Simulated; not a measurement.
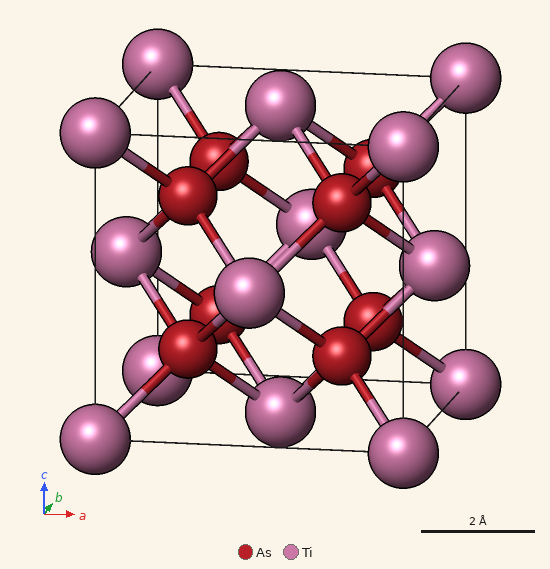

The image is a ball-and-stick drawing of a crystal, viewed slightly off an axis. Atoms at the boundary of the conventional unit cell (the box) are drawn once for each face, edge or corner they touch. Cell: a = 5.59 Å, b = 5.59 Å, c = 5.59 Å, α = 90.00°, β = 90.00°, γ = 90.00°.

Shown is a generated cell, made by putting these elements into a known structure type (the compound may or may not exist in this form), as it stood before any relaxation. The program was used for an electronic-structure calculation on it.

Describe the arrangement of the atoms.

Answer. It has the composition TiAs₂. The structure has Fm-3m (No. 225) symmetry and a face-centred cubic lattice. It adopts the structure known as fluorite (CaF₂ type). It has 12 atoms to the cell (4 Ti, 8 As). Each As atom has four Ti in a tetrahedral arrangement at about 2.4 Å around it. Around each Ti lie eight As in a cubic arrangement at about 2.4 Å. The bonds build a three-dimensional framework.

All computed values are from the program, DFT, PAW plane waves, PBEsol, spin-orbit. Settings: cutoff 420 eV, k-points about 0.19 Å⁻¹ apart, Fermi-Dirac smearing of 0.1 eV, no moments seeded, so the run stays non-magnetic, spinor wavefunctions.

How large a gap does the method give, if there is one?

Answer. No gap: in this calculation bands cross the Fermi level.

How charged are the atoms, by the Bader scheme?

Answer. Ti +1.09 e; As -0.54 e.

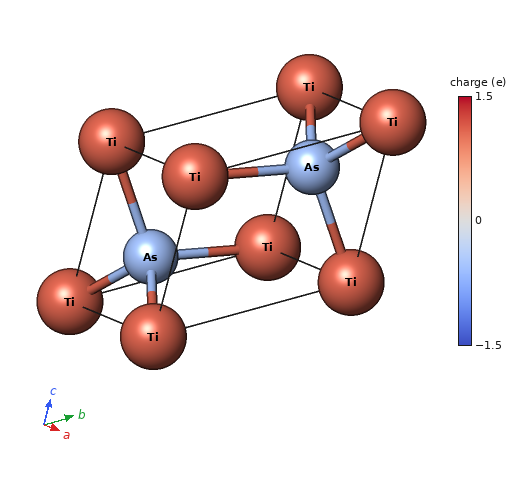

The atoms coloured by those charges. The run's cell of 3 atoms is drawn, so axes and origin can differ from the first picture.

Are forces and stress small enough to call this relaxed?

Answer. No. All forces vanish to within 0.01 eV/Å. The pressure is 47.5 GPa, so the cell would expand.

The run behind this (3 atoms in its input) needed 35 s of wall time on 2 threads (processor not recorded). The program was a development build.
